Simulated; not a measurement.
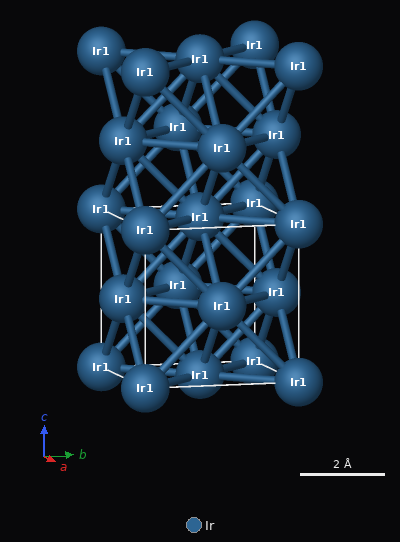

Figure 1. The input geometry of run A (ball-and-stick view of the cell 4 times as large as that of the calculation, set on its symmetry axes, repeated 1 × 1 × 2, seen slightly off an axis; atoms are numbered from 1 in the order of the input). Near neighbours in the crystal (not all of them lie inside the picture): Ir has 12 Ir at 2.72 Å.

## Ir: a changed input and its effect

System: Ir (Fm-3m, 1 atom in the cell).
Method of run A: DFT PBE, scalar-relativistic, plane waves, PAW, no spin polarisation.

Text and figures count atoms from 1; the logs count them from 0 in places.

## Input, run A
```yaml
crystal:
  lattice:
    - [0.0, 1.92, 1.92]
    - [1.92, 0.0, 1.92]
    - [1.92, 1.92, 0.0]
  atoms:
    - { symbol: Ir, position: [0.0, 0.0, 0.0] }
basis:
  ecutwfc: 420
  ecutrho_ratio: 4
kpoints:
  mp_grid: { grid: [8, 8, 8] }
hamiltonian:
  xc: pbe
scf:
  occupations: { method: gaussian, width: 0.05 }
output:
  forces: true
  stress: true
  eigenvalues: true
```

Hardware: 8 threads of an x86-64 CPU, shared host.

## Output, shortened to warnings, some set-up lines, iterations and results (run A)
```
Basis set: ecut = 420 eV, 283 PW (Γ), exchange–correlation on 40×40×40 points (8 copies of the dense FFT grid, shifted against one another)
Symmetry: 48 space group operations
k-points: 29 of 512
Initial density: superposition of atomic densities (neutral atoms: chi_scale 0, normalization atom), corrected by the library's trained network
[...]
SCF iter   1: F=—  HF=-11935.224631 eV  |F-HF|=—  |Δ(HF+E_count)|=         —  Δρ=8.06e-3  dr2=1.68e-3  ethr=1.77e-3  ⟨swp⟩=5.1  Hψ=1926  notcnv=0
SCF iter   2: F=—  HF=-11935.225036 eV  |F-HF|=—  |Δ(HF+E_count)|=   4.05e-4  Δρ=3.79e-3  dr2=3.39e-4  ethr=9.86e-6  ⟨swp⟩=2.1  Hψ=701  notcnv=0
SCF iter   3: F=—  HF=-11935.225264 eV  |F-HF|=—  |Δ(HF+E_count)|=   2.28e-4  Δρ=6.91e-4  dr2=4.68e-5  ethr=1.99e-6  ⟨swp⟩=2.4  Hψ=503  notcnv=0
SCF iter   4: F=—  HF=-11935.225253 eV  |F-HF|=—  |Δ(HF+E_count)|=   1.16e-5  Δρ=1.12e-4  dr2=6.91e-7  ethr=2.75e-7  ⟨swp⟩=2.4  Hψ=538  notcnv=0
SCF iter   5: F=-11935.225253 eV  HF=-11935.225253 eV  |F-HF|=1.22e-8  |Δ(HF+E_count)|=   4.37e-7  Δρ=1.78e-5  dr2=2.58e-8  ethr=4.06e-9  ⟨swp⟩=2.0  Hψ=497  notcnv=0
SCF iter   6: F=-11935.225253 eV  HF=-11935.225253 eV  |F-HF|=2.50e-9  |Δ(HF+E_count)|=   2.00e-9  Δρ=6.60e-6  dr2=4.17e-9  ethr=1.52e-10  ⟨swp⟩=3.0  Hψ=1255  notcnv=0
SCF 1 converged in 6 iterations: F = -11935.225253 eV  dr2 = 4.17e-9
SCF converged after 6 iterations
Free energy (F): -11935.225253 eV
Harris-Foulkes:  -11935.225253 eV  (|F-HF|=2.50e-9)
Internal energy: -11935.223175 eV  (E = F + TS)
E sigma→0 (E₀):  -11935.224214 eV
Entropy (-TS):   -0.002078 eV (-2.078 meV/atom)
Fermi energy:    25.868735 eV
--- Per-component energies (eV) ---
  E_band       = -82.457564
  E_kinetic    = 623.690049
  E_local      = -1064.575602  (includes V_loc(G=0)·N_el)
  E_nonlocal   = 72.646197
  E_hartree    = 409.106822
  E_xc         = -268.263353
  E_vxc        = -300.497971  (∫ρ·V_xc dr)
  E_paw        = -9223.466371  (= ΣΔE_a)
  E_vpaw       = -231.936083  (= ΣTr[D̂ρ^β])
  E_aug_tail   = 0.000055  (compensation charges beyond the density's cutoff)
  E_ewald      = -2484.360971
  E_smearing   = -0.002078  (= −TS)
  E_closure    = 0.000000  (closes the sum)
  Σ components = -11935.225253   (vs F -11935.225253, Δ=0.00e0)
--- Forces (eV/Å), atoms counted from 1 ---
  atom   1  Ir    -0.00000000     0.00000000     0.00000000
  max |Σ_I F_I| component: 1.64e-32 eV/Å
--- Stress (GPa, compression-positive) ---
       10.214611      -0.000000      -0.000000
        0.000000      10.214611      -0.000000
        0.000000       0.000000      10.214611
  P = ⅓ Tr σ = 10.2146 GPa (102.146 kbar)
```

For run B the input was changed thus:
```diff
-    - [0.0, 1.92, 1.92]
-    - [1.92, 0.0, 1.92]
-    - [1.92, 1.92, 0.0]
+    - [0.0, 1.9379620156, 1.9379620156]
+    - [1.9379620156, 0.0, 1.9379620156]
+    - [1.9379620156, 1.9379620156, 0.0]
```

How does run B compare with run A?

With the same functional and potentials, run B lies 12.3 meV per atom lower. The pressure goes from 10.21 to −0.11 GPa. The volume per atom goes from 14.16 to 14.56 Å³. The cell is scaled evenly with the atoms at fixed fractional positions, so −ΔP/Δ ln V estimates the bulk modulus midway between the two volumes: about 370 GPa. The number of SCF iterations is the same.

## Output, shortened to warnings, some set-up lines, iterations and results (run B)
```
Basis set: ecut = 420 eV, 283 PW (Γ), exchange–correlation on 40×40×40 points (8 copies of the dense FFT grid, shifted against one another)
Symmetry: 48 space group operations
k-points: 29 of 512
Initial density: superposition of atomic densities (neutral atoms: chi_scale 0, normalization atom), corrected by the library's trained network
[...]
SCF iter   1: F=—  HF=-11935.236976 eV  |F-HF|=—  |Δ(HF+E_count)|=         —  Δρ=8.43e-3  dr2=1.83e-3  ethr=1.77e-3  ⟨swp⟩=5.0  Hψ=1927  notcnv=0
SCF iter   2: F=—  HF=-11935.237312 eV  |F-HF|=—  |Δ(HF+E_count)|=   3.36e-4  Δρ=3.93e-3  dr2=3.90e-4  ethr=1.08e-5  ⟨swp⟩=2.0  Hψ=698  notcnv=0
SCF iter   3: F=—  HF=-11935.237549 eV  |F-HF|=—  |Δ(HF+E_count)|=   2.37e-4  Δρ=6.96e-4  dr2=5.95e-5  ethr=2.30e-6  ⟨swp⟩=2.2  Hψ=488  notcnv=0
SCF iter   4: F=—  HF=-11935.237534 eV  |F-HF|=—  |Δ(HF+E_count)|=   1.54e-5  Δρ=1.35e-4  dr2=1.25e-6  ethr=3.50e-7  ⟨swp⟩=2.3  Hψ=531  notcnv=0
SCF iter   5: F=-11935.237534 eV  HF=-11935.237534 eV  |F-HF|=1.25e-8  |Δ(HF+E_count)|=   4.36e-7  Δρ=1.99e-5  dr2=1.64e-8  ethr=7.34e-9  ⟨swp⟩=2.0  Hψ=493  notcnv=0
SCF iter   6: F=-11935.237534 eV  HF=-11935.237534 eV  |F-HF|=2.76e-9  |Δ(HF+E_count)|=   1.88e-8  Δρ=6.64e-6  dr2=4.58e-9  ethr=9.65e-11  ⟨swp⟩=3.0  Hψ=1302  notcnv=0
SCF 1 converged in 6 iterations: F = -11935.237534 eV  dr2 = 4.58e-9
SCF converged after 6 iterations
Free energy (F): -11935.237534 eV
Harris-Foulkes:  -11935.237534 eV  (|F-HF|=2.76e-9)
Internal energy: -11935.235418 eV  (E = F + TS)
E sigma→0 (E₀):  -11935.236476 eV
Entropy (-TS):   -0.002117 eV (-2.117 meV/atom)
Fermi energy:    24.972022 eV
--- Per-component energies (eV) ---
  E_band       = -95.518926
  E_kinetic    = 622.414459
  E_local      = -1096.631537  (includes V_loc(G=0)·N_el)
  E_nonlocal   = 72.558942
  E_hartree    = 418.880816
  E_xc         = -267.779790
  E_vxc        = -299.842138  (∫ρ·V_xc dr)
  E_paw        = -9223.343708  (= ΣΔE_a)
  E_vpaw       = -231.782632  (= ΣTr[D̂ρ^β])
  E_aug_tail   = 0.000054  (compensation charges beyond the density's cutoff)
  E_ewald      = -2461.334653
  E_smearing   = -0.002117  (= −TS)
  E_closure    = 0.000000  (closes the sum)
  Σ components = -11935.237534   (vs F -11935.237534, Δ=0.00e0)
--- Forces (eV/Å), atoms counted from 1 ---
  atom   1  Ir    -0.00000000    -0.00000000     0.00000000
  max |Σ_I F_I| component: 3.29e-32 eV/Å
--- Stress (GPa, compression-positive) ---
       -0.113809       0.000000      -0.000000
        0.000000      -0.113809       0.000000
       -0.000000       0.000000      -0.113809
  P = ⅓ Tr σ = -0.1138 GPa (-1.138 kbar)
```

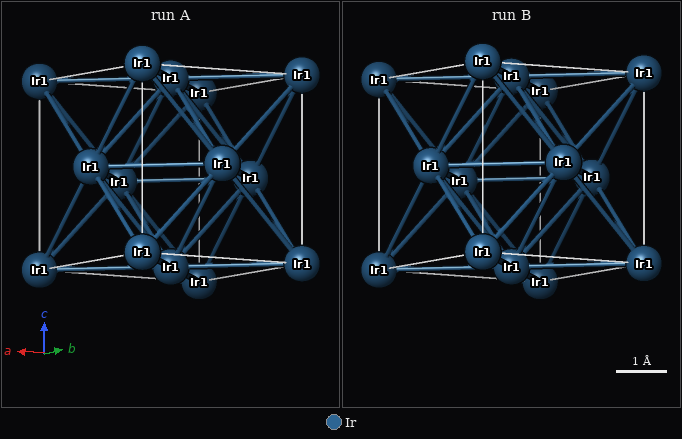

Figure 2. The two input geometries at one scale (ball-and-stick view of the cell 4 times as large as that of the calculation, set on its symmetry axes, seen at an oblique angle). No atom moves by more than 0.005 Å relative to the cell. The volume changes by +2.8 %, with a = b = c 3.840 → 3.876 Å (+0.9 %). Among the contacts that change: Ir1–Ir1 2.715 → 2.741 Å.

## The two runs side by side

| quantity | run A | run B |
| --- | --- | --- |
| outcome | converged | converged |
| free energy per atom (eV) | −11935.2253 | −11935.2375 |
| energy per atom, smearing taken to zero (eV) | −11935.2242 | −11935.2365 |
| gap on the mesh (eV) | 0.00 | 0.00 |
| pressure (GPa) | 10.21 | −0.11 |
| volume per atom (Å³) | 14.16 | 14.56 |
| largest force (eV/Å) | 0.000 | 0.000 |
| SCF iterations | 6 | 6 |
| irreducible k-points | 29 | 29 |
| plane waves at Γ | 283 | 283 |

For both runs: Spin–orbit coupling is left out, which matters for Ir. For run A: The cell is under a pressure of 10.2 GPa at this level, so it is not at its volume of zero pressure.

Cost: of two timed runs behind this (PBE single point), the shorter took 0.26 s of wall time and the longer 0.79 s, on 4 threads (processor not recorded). The program was a development build.
